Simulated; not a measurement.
**CoCu$_{2}$SnSe$_{4}$: density, localisation and related maps**

Input

```
crystal:
  lattice:
    - [-2.83227478, 2.83227478, 5.66339472]
    - [2.83227478, -2.83227478, 5.66339472]
    - [2.83227478, 2.83227478, -5.66339472]
  atoms:
    - { symbol: Co, position: [0.0, 0.0, 0.0], spin: 2.33 }
    - { symbol: Cu, position: [0.75, 0.25, 0.5] }
    - { symbol: Cu, position: [0.25, 0.75, 0.5] }
    - { symbol: Sn, position: [0.5, 0.5, 0.0] }
    - { symbol: Se, position: [0.3753, 0.3753, 0.4842] }
    - { symbol: Se, position: [0.6247, 0.1089, 0.0] }
    - { symbol: Se, position: [0.8911, 0.8911, 0.5158] }
    - { symbol: Se, position: [0.1089, 0.6247, 0.0] }
basis:
  ecutwfc: 420
kpoints:
  mp_grid: { grid: [10, 10, 10] }
hamiltonian:
  xc: pbe
scf:
  occupations: { method: gaussian, width: 0.1 }
output:
  forces: true
  stress: true
  eigenvalues: true
  populations: true
  write_density: true
  write_potential: true
  elf: true
  volumetric_format: npy
magnetization:
  spin_polarized: true
relax:
  adjacent_minimum: "off"
  f_tol: 0.005
  max_steps: 80
  cell: { stress_tol: 0.05 }
```

Command:

```sh
dft run input.yaml --threads 4 --pin off --max-ram 10240MiB --backend cpu --events-out ev --progress --plain --runs-dir out
```

Below, planes, directions and counts refer to the conventional cell (a = 5.72 Å, b = 5.72 Å, c = 11.30 Å, α = 90.00°, β = 90.00°, γ = 90.00°).

The fields are those of the relaxed geometry.

Space group I-42m; a generated structure, not necessarily the stable one; spin-polarised.

Theory: DFT PBE, scalar-relativistic, plane waves, PAW.

In a PAW calculation such maps are meaningful between the atoms, not at the nuclei.

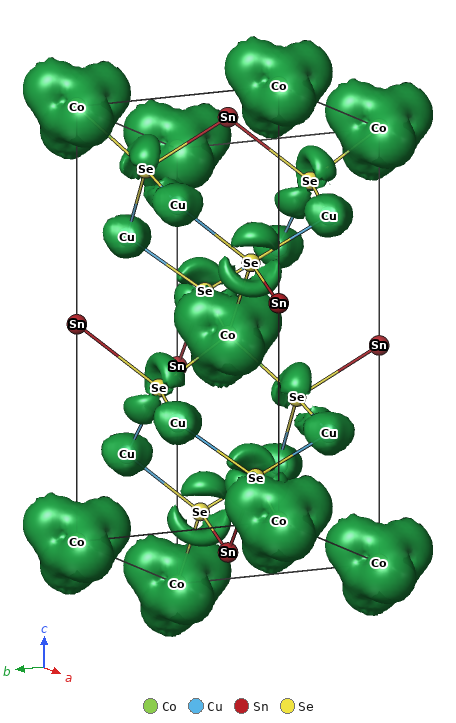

Figure 1. Isosurfaces of the spin density (up minus down) at +0.015 (green) and −0.015 e/Å³ (red), seen at an oblique angle. Sticks mark near contacts.

Question: Which atoms carry the moments, and with what signs?

Answer: The spin density sits on Co: +2.0 μB (×2) in one cell of 16 atoms, with smaller moments on Cu (up to +0.06 μB) and Se (up to +0.05 μB): parallel moments, as they must be, since the calculation's own cell holds one magnetic site. The cell of the calculation (8 atoms) carries 2.6 μB of net spin moment.

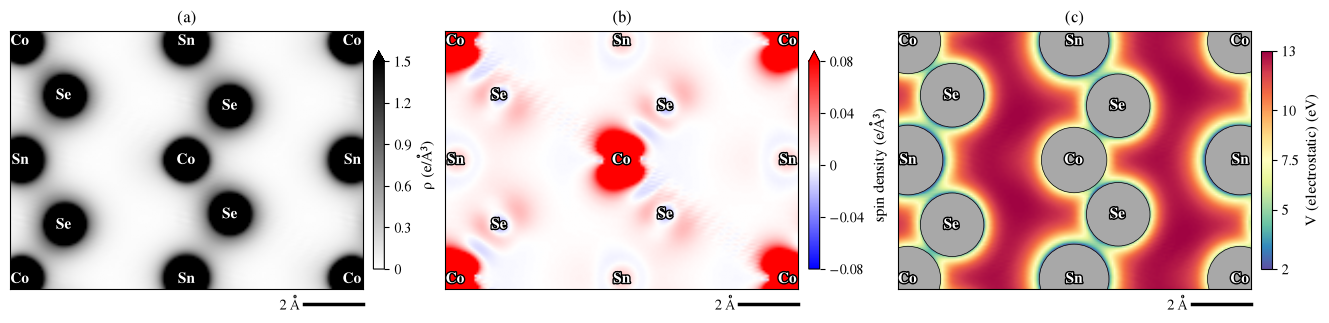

Figure 2. (a) valence pseudo-density; (b) spin density; (c) electrostatic potential energy of an electron on the (11̄0) plane of the conventional cell. Grey discs cover the atomic cores in the potential map.

Question: Interpret the plot.

Answer: Atoms in the plane: Co, Sn and Se.
Co–Se (2.38 Å): the density is about 0.53 e/Å³ at the midpoint.
Sn–Se (2.66 Å): the density is about 0.42 e/Å³ at the midpoint.
Between the atoms the lowest density in this plane is 0.01 e/Å³.

Outside the cores the potential energy rises away from the atoms and is highest about 2.3 Å from the nearest atoms; its zero is arbitrary.

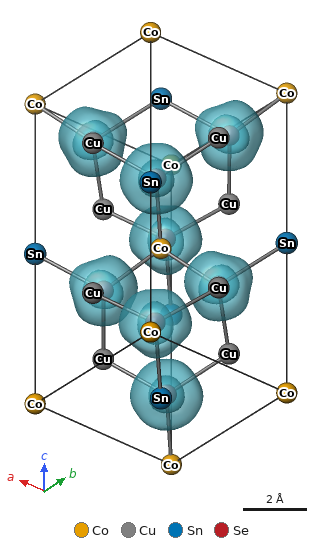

Figure 3. Isosurface of the electron localisation function at 0.7 (cyan), seen at an oblique angle. Core shells and regions of very low density are left out. Sticks mark near contacts.

Question: Identify the bonds, lone pairs and shells in this picture.

Answer: At this value the surface marks out eight regions wrapped around Se (the valence shell of each), counted in one cell of 16 atoms. Any copies at cell faces, edges or corners count once. Along the contacts the grid gives the following. Co–Se (2.38 Å): the ELF is about 0.55 at the midpoint. Cu–Se (2.42 Å): the ELF is about 0.50 at the midpoint.

Question: Does the calculation give a band gap?

Answer: It is gapless in this calculation (a metal or semimetal); semilocal functionals without U, or without the true magnetic order, often close the gap of such compounds.

Timing: the PBE cell relaxation behind this (8 atoms in its input) took 32 min of wall time on 4 threads of Intel Xeon at 2.5 GHz (Skylake/Cascade Lake), with a peak memory of 2.3 GiB. The host was shared, and the program was a development build.
